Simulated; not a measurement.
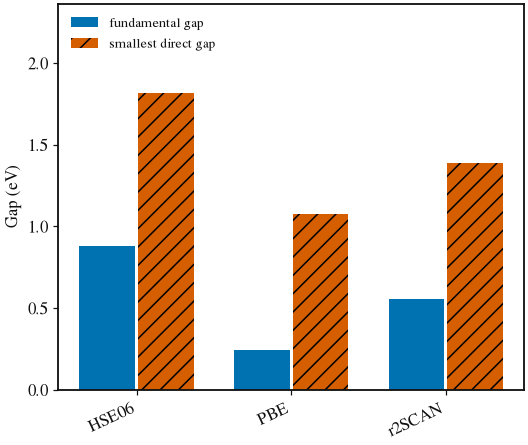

Gaps of ZrSe$_{2}$, space group P-3m1, 3 atoms in the cell, 1T (CdI2) bulk type, epitaxial (xy) strain −0.8%, at several levels of theory on one cell (plane waves and PAW; edges over the mesh and the special points).

Q: How does the gap depend on the level, and does its kind change?

A: In rising order: PBE 0.24 eV, r2SCAN 0.56 eV and HSE06 0.88 eV. It is indirect at every level.

Timing: 3 timed runs behind this (inputs of 3 atoms) needed 4 s to 2.1 min of wall time each, on 4 threads (processor not recorded). The program was a development build.
